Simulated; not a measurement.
# Single-point calculation of C₁₂₈ (part 2 of 2)

The same run, continued: C₁₂₈ (128 atoms in the cell); DFT, r2SCAN, PAW, plane waves; cutoff 500 eV, 1×1×1 k-mesh, Fermi–Dirac smearing of 0.01 eV. The structure was built on a prototype by a generator.

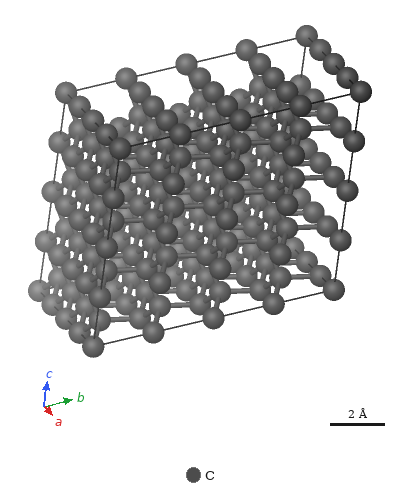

Fig. 1: The structure (ball-and-stick view of the cell of the calculation, seen slightly off an axis).

**Output, continued**
```
--- Forces (eV/Å), atoms counted from 1 ---
  atom   1  C     -0.03514023    -0.03513958    -0.03514173
  atom   2  C     -0.03514034    -0.03514086    -0.03514179
  atom   3  C     -0.03514090    -0.03514117    -0.03514043
  atom   4  C     -0.03514033    -0.03514048    -0.03514195
  atom   5  C     -0.03514232    -0.03514062    -0.03514236
  atom   6  C     -0.03513759    -0.03513942    -0.03514062
  atom   7  C     -0.03514119    -0.03513914    -0.03513945
  atom   8  C     -0.03514029    -0.03513956    -0.03514169
  atom   9  C     -0.03513828    -0.03513957    -0.03513978
  atom  10  C     -0.03513982    -0.03514312    -0.03514089
  atom  11  C     -0.03514422    -0.03514186    -0.03514133
  atom  12  C     -0.03514118    -0.03514161    -0.03514176
  atom  13  C     -0.03514222    -0.03514185    -0.03514108
  atom  14  C     -0.03514197    -0.03514384    -0.03514041
  atom  15  C     -0.03514238    -0.03514263    -0.03514052
  atom  16  C     -0.03514210    -0.03514156    -0.03513891
  atom  17  C      0.03513832     0.03513783     0.03514030
  atom  18  C      0.03514259     0.03513921     0.03514178
  atom  19  C      0.03514093     0.03514041     0.03514028
  atom  20  C      0.03514139     0.03514275     0.03513974
  atom  21  C      0.03514289     0.03514219     0.03514148
  atom  22  C      0.03513901     0.03514139     0.03513988
  atom  23  C      0.03514181     0.03513933     0.03513918
  atom  24  C      0.03513985     0.03514153     0.03514168
  atom  25  C      0.03514044     0.03514027     0.03513609
  atom  26  C      0.03514051     0.03514243     0.03514196
  atom  27  C      0.03514116     0.03514132     0.03514280
  atom  28  C      0.03514208     0.03514328     0.03513995
  atom  29  C      0.03514244     0.03513940     0.03514296
  atom  30  C      0.03514103     0.03514152     0.03514213
  atom  31  C      0.03514117     0.03514262     0.03514319
  atom  32  C      0.03514233     0.03514025     0.03514128
  atom  33  C     -0.03514110    -0.03513933    -0.03514345
  atom  34  C     -0.03513980    -0.03513867    -0.03514196
  atom  35  C     -0.03514020    -0.03514222    -0.03514348
  atom  36  C     -0.03514120    -0.03513949    -0.03514047
  atom  37  C     -0.03514220    -0.03514245    -0.03514277
  atom  38  C     -0.03513893    -0.03514042    -0.03513948
  atom  39  C     -0.03514513    -0.03514196    -0.03514095
  atom  40  C     -0.03513951    -0.03514036    -0.03513734
  atom  41  C     -0.03514031    -0.03514033    -0.03513968
  atom  42  C     -0.03514003    -0.03514053    -0.03513931
  atom  43  C     -0.03514099    -0.03514258    -0.03514119
  atom  44  C     -0.03514128    -0.03513963    -0.03514215
  atom  45  C     -0.03514117    -0.03514217    -0.03513961
  atom  46  C     -0.03514020    -0.03514075    -0.03514091
  atom  47  C     -0.03514348    -0.03514436    -0.03514265
  atom  48  C     -0.03514019    -0.03513962    -0.03513931
  atom  49  C      0.03514279     0.03513959     0.03514197
  atom  50  C      0.03513878     0.03514315     0.03514200
  atom  51  C      0.03514128     0.03514298     0.03514148
  atom  52  C      0.03513934     0.03513850     0.03514136
  atom  53  C      0.03514086     0.03514380     0.03514091
  atom  54  C      0.03514001     0.03513815     0.03514094
  atom  55  C      0.03514325     0.03514191     0.03514081
  atom  56  C      0.03513775     0.03514091     0.03513857
  atom  57  C      0.03513975     0.03513943     0.03514075
  atom  58  C      0.03514114     0.03514025     0.03514081
  atom  59  C      0.03514017     0.03514047     0.03514221
  atom  60  C      0.03514414     0.03514169     0.03513919
  atom  61  C      0.03513953     0.03514120     0.03514023
  atom  62  C      0.03514131     0.03514159     0.03514132
  atom  63  C      0.03514201     0.03514086     0.03514256
  atom  64  C      0.03514089     0.03514084     0.03513947
  atom  65  C     -0.03514055    -0.03514108    -0.03514039
  atom  66  C     -0.03514021    -0.03513969    -0.03514099
  atom  67  C     -0.03514122    -0.03514278    -0.03514330
  atom  68  C     -0.03514066    -0.03513876    -0.03514050
  atom  69  C     -0.03514112    -0.03514222    -0.03514205
  atom  70  C     -0.03514360    -0.03514196    -0.03514310
  atom  71  C     -0.03514074    -0.03513997    -0.03514119
  atom  72  C     -0.03514031    -0.03514123    -0.03514271
  atom  73  C     -0.03513967    -0.03513741    -0.03514034
  atom  74  C     -0.03513948    -0.03514078    -0.03514161
  atom  75  C     -0.03513957    -0.03514043    -0.03514113
  atom  76  C     -0.03514412    -0.03514253    -0.03514028
  atom  77  C     -0.03514083    -0.03514127    -0.03514053
  atom  78  C     -0.03514031    -0.03514343    -0.03513875
  atom  79  C     -0.03514052    -0.03514293    -0.03514240
  atom  80  C     -0.03514247    -0.03513998    -0.03513735
  atom  81  C      0.03514085     0.03514102     0.03514026
  atom  82  C      0.03514131     0.03514229     0.03514201
  atom  83  C      0.03514005     0.03514045     0.03514162
  atom  84  C      0.03513887     0.03513866     0.03513927
  atom  85  C      0.03514257     0.03513967     0.03514426
  atom  86  C      0.03514400     0.03514413     0.03514296
  atom  87  C      0.03513682     0.03514028     0.03514069
  atom  88  C      0.03514167     0.03514162     0.03514177
  atom  89  C      0.03513930     0.03514056     0.03513938
  atom  90  C      0.03514133     0.03514166     0.03513878
  atom  91  C      0.03514137     0.03514127     0.03514091
  atom  92  C      0.03514043     0.03513983     0.03514190
  atom  93  C      0.03514123     0.03514163     0.03514119
  atom  94  C      0.03513883     0.03514049     0.03514231
  atom  95  C      0.03514466     0.03514169     0.03514004
  atom  96  C      0.03513928     0.03514118     0.03513899
  atom  97  C     -0.03514299    -0.03514041    -0.03514088
  atom  98  C     -0.03514223    -0.03513905    -0.03514357
  atom  99  C     -0.03514093    -0.03514007    -0.03514112
  atom 100  C     -0.03514124    -0.03514161    -0.03514219
  atom 101  C     -0.03514371    -0.03514352    -0.03514364
  atom 102  C     -0.03513894    -0.03514022    -0.03514264
  atom 103  C     -0.03514029    -0.03514161    -0.03514066
  atom 104  C     -0.03514104    -0.03513921    -0.03514063
  atom 105  C     -0.03513820    -0.03514032    -0.03513837
  atom 106  C     -0.03513990    -0.03514044    -0.03513943
  atom 107  C     -0.03514047    -0.03513987    -0.03514199
  atom 108  C     -0.03514051    -0.03514040    -0.03514202
  atom 109  C     -0.03514257    -0.03514120    -0.03513859
  atom 110  C     -0.03514222    -0.03514134    -0.03514137
  atom 111  C     -0.03514192    -0.03514203    -0.03514013
  atom 112  C     -0.03513919    -0.03514298    -0.03513893
  atom 113  C      0.03514004     0.03514017     0.03514246
  atom 114  C      0.03514174     0.03514339     0.03514260
  atom 115  C      0.03513903     0.03513941     0.03514078
  atom 116  C      0.03514214     0.03514344     0.03514189
  atom 117  C      0.03514246     0.03514220     0.03514315
  atom 118  C      0.03514218     0.03514018     0.03514067
  atom 119  C      0.03513946     0.03513911     0.03514138
  atom 120  C      0.03514231     0.03514240     0.03513911
  atom 121  C      0.03513979     0.03513905     0.03514088
  atom 122  C      0.03514005     0.03513874     0.03513855
  atom 123  C      0.03514327     0.03514264     0.03513969
  atom 124  C      0.03514108     0.03514044     0.03514027
  atom 125  C      0.03514145     0.03514089     0.03514145
  atom 126  C      0.03514130     0.03514447     0.03514101
  atom 127  C      0.03514195     0.03514122     0.03514297
  atom 128  C      0.03513960     0.03513748     0.03513889
  max |Σ_I F_I| component: 1.47e-6 eV/Å
--- Band table (eV) ---
  k-point 0: bands = ["-9.2128", "-8.3072", "-7.7089", "-7.7089", "-7.7089", "-7.4078", "-7.4077", "-7.4077", "-7.1164", "-7.1164", ... 174 levels left out ..., "7.7590", "7.7590", "8.2069", "8.2069", "8.2069", "8.4644", "8.4644", "8.4644", "8.4644", "8.4644", "8.4644", "8.5618", "8.5618", "8.5618", "8.6181", "8.6181", "8.6181", "8.6433", "8.6433", "8.6433", "8.6662", "8.6662", "8.6662", "8.7293", "9.0121", "9.0121", "9.0121", "9.5935", "9.5935",
      "9.5935", "9.7145", "9.7145", "9.7145", "9.9468", "9.9468", "9.9468", "9.9468", "9.9468", "9.9468", "10.1018", "10.1018", "10.1018", "10.2283", "10.2283", "10.2283", "10.2828", "10.2828", "10.2828", "10.5126", "10.5126", "10.5126", "10.5706", "10.5706", "10.9638", "10.9638", "10.9638", "11.1113", "11.1113", "11.1113", "11.1450", "11.1450", "11.7844", "11.7844", "11.7844", "11.8870", "11.8870", "11.8870", "12.1974", "12.1974",
      "12.7155", "13.2936", "13.2936", "18.3686", "18.3686", "18.3686", "18.4880", "18.4880", "18.4880", "18.6979", "18.6979", "18.6979", "19.2620", "19.2620", "19.2620", "19.2942", "19.2942", "19.2942", "19.5456", "19.5456", "19.5456", "19.6746", "19.6746", "19.8934", "20.2560", "20.2560", "20.2560", "20.2560", "20.2560", "20.2560", "20.2978", "20.2978", "20.2978", "20.6131", "20.6131", "20.6131", "20.6131", "20.6131", "20.6131", "20.7321",
      "20.7321", "20.7321", "20.8006", "20.8006", "20.8006", "21.1057", "21.1057", "21.2998", "21.2998", "21.2998", "21.5691", "21.6319", "21.6319", "21.6319", "22.1906", "22.1906", "22.2269", "22.2269", "22.2269", "22.3531", "22.3531", "22.3531", "22.3531", "22.3531", "22.3531", "22.4063", "22.4063", "22.4063", "22.4082", "22.4082", "22.4082", "22.4358", "22.4492", "22.4492", "22.4699", "22.4699", "22.4699", "22.4797", "22.4797", "22.4797",
      "22.5523", "22.5523", "22.5523", "22.7423", "22.8505", "22.8505", "22.8505", "23.0439", "23.0439", "23.0439", "23.1361", "23.1361", "23.1361", "23.1848", "23.1848", "23.1848", "23.2658", "23.2658", "23.2658", "23.2658", "23.2658", "23.2658", "23.4796", "23.4796", "23.4796", "23.4796", "23.4796", "23.4796", "23.5000", "23.5000", "23.5000", "24.1124", "24.1124", "24.1124", "24.7062", "24.7062", "24.7062", "24.7433", "24.7433", "24.7433",
      "24.9758", "24.9758", "24.9758", "24.9758", "24.9758", "24.9758", "25.1843", "25.1843", "25.1843", "25.1849", "25.1849"]
--- Löwdin populations: 128 sites ---
  site symbol       q [e]
     0      C      3.9850
     1      C      3.9850
     2      C      3.9850
     3      C      3.9850
     4      C      3.9850
     5      C      3.9850
     6      C      3.9850
     7      C      3.9850
     8      C      3.9850
     9      C      3.9850
    10      C      3.9850
    11      C      3.9850
    12      C      3.9850
    13      C      3.9850
    14      C      3.9850
    15      C      3.9850
    16      C      3.9850
    17      C      3.9850
    18      C      3.9850
    19      C      3.9850
    20      C      3.9850
    21      C      3.9850
    22      C      3.9850
    23      C      3.9850
    24      C      3.9850
    25      C      3.9850
    26      C      3.9850
    27      C      3.9850
    28      C      3.9850
    29      C      3.9850
    30      C      3.9850
    31      C      3.9850
    32      C      3.9850
    33      C      3.9850
    34      C      3.9850
    35      C      3.9850
    36      C      3.9850
    37      C      3.9850
    38      C      3.9850
    39      C      3.9850
    40      C      3.9850
    41      C      3.9850
    42      C      3.9850
    43      C      3.9850
    44      C      3.9850
    45      C      3.9850
    46      C      3.9850
    47      C      3.9850
    48      C      3.9850
    49      C      3.9850
    50      C      3.9850
    51      C      3.9850
    52      C      3.9850
    53      C      3.9850
    54      C      3.9850
    55      C      3.9850
    56      C      3.9850
    57      C      3.9850
    58      C      3.9850
    59      C      3.9850
    60      C      3.9850
    61      C      3.9850
    62      C      3.9850
    63      C      3.9850
    64      C      3.9850
    65      C      3.9850
    66      C      3.9850
    67      C      3.9850
    68      C      3.9850
    69      C      3.9850
    70      C      3.9850
    71      C      3.9850
    72      C      3.9850
    73      C      3.9850
    74      C      3.9850
    75      C      3.9850
    76      C      3.9850
    77      C      3.9850
    78      C      3.9850
    79      C      3.9850
    80      C      3.9850
    81      C      3.9850
    82      C      3.9850
    83      C      3.9850
    84      C      3.9850
    85      C      3.9850
    86      C      3.9850
    87      C      3.9850
    88      C      3.9850
    89      C      3.9850
    90      C      3.9850
    91      C      3.9850
    92      C      3.9850
    93      C      3.9850
    94      C      3.9850
    95      C      3.9850
    96      C      3.9850
    97      C      3.9850
    98      C      3.9850
    99      C      3.9850
   100      C      3.9850
   101      C      3.9850
   102      C      3.9850
   103      C      3.9850
   104      C      3.9850
   105      C      3.9850
   106      C      3.9850
   107      C      3.9850
   108      C      3.9850
   109      C      3.9850
   110      C      3.9850
   111      C      3.9850
   112      C      3.9850
   113      C      3.9850
   114      C      3.9850
   115      C      3.9850
   116      C      3.9850
   117      C      3.9850
   118      C      3.9850
   119      C      3.9850
   120      C      3.9850
   121      C      3.9850
   122      C      3.9850
   123      C      3.9850
   124      C      3.9850
   125      C      3.9850
   126      C      3.9850
   127      C      3.9850
  spilling = 0.003739 (of n_electrons = 512.000000)
```

**Results in brief**

```json
{"quantity": "outcome", "value": "converged"}
{"quantity": "space group (tolerance 0.01 Å)", "value": "Fd-3m (227)"}
{"quantity": "electrons treated", "value": "512"}
{"quantity": "free energy", "value": "−32194.6539 eV"}
{"quantity": "Fermi energy", "value": "15.829 eV"}
{"quantity": "largest force (length of the vector)", "value": "0.061 eV/Å"}
{"quantity": "wall time", "value": "58 s (CPU time 5.9 min)"}
{"quantity": "peak memory", "value": "3.8 GiB"}
```

The k-point mesh may be coarse for a cell of this size, so the results may not be converged.
